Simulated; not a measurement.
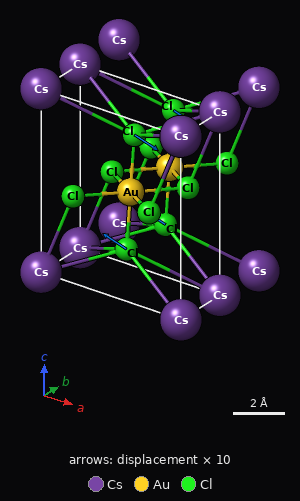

A relaxation of a crystal of CsAuCl4 (built on the CuTeO4-65 type type). The starting structure is drawn; blue arrows show the displacements (the part carried along by the change of the cell is left out), magnified 10 times.

A ball-and-stick model of the cell of the calculation, repeated 1 × 2 × 1 with one cell outlined, seen slightly off an axis.

Computed with DFT, r2SCAN+rVV10, plane waves, PAW. Settings: plane-wave cutoff 500 eV; k-point mesh 4 × 6 × 4; occupations fermi dirac; smearing width 0.03 eV; no spin polarisation; cell and atoms relaxed; force threshold 0.01 eV/Å; at most 120 steps.

Which element moves most?

Answer. Chlorine: up to 0.12 Å, against 0.00 Å for caesium.

Describe the change and its energy.

Answer. The largest moves relative to the cell, 0.12 Å, are those of Cl atoms. Cs and Au stay in place. Cell: a 6.134 → 6.458 Å (+5.3 %), b 3.989 → 3.973 Å (−0.4 %), c 7.513 → 7.517 Å (0.0 %), β 102.4° → 104.4°. Volume +4.1 %. Near-neighbour distances that change, for instance: Cl–Cs 4.267 → 4.547 Å, Au–Cl 2.364 → 2.311 Å, Au–Cl 2.579 → 2.627 Å, Cl–Cs 3.529 → 3.498 Å. Among the angles between lasting bonds that change: Au–Cl–Au 101.3° → 98.3°, Cl–Au–Cl 78.7° → 81.7°, Cl–Au–Cl 101.3° → 98.3°. The space group stays P2/m (No. 10). After 11 accepted moves (13 points after the start) the energy has fallen by 3.6 meV per atom. Largest force component: 0.11 eV/Å at the start, 0.0053 eV/Å at the end. Pressure: 0.47 GPa at the start and −0.01 GPa at the end. The line search rejected the trial step at point 9 of the run, counted from 0. The SCF was repeated once at an unchanged geometry on a basis and grid sized afresh for the cell, which shifted the energy by 0.1 meV per atom at most. Cost: 7 min on 2 threads of Arm Neoverse V1 (shared host), peak memory 1.2 GiB.
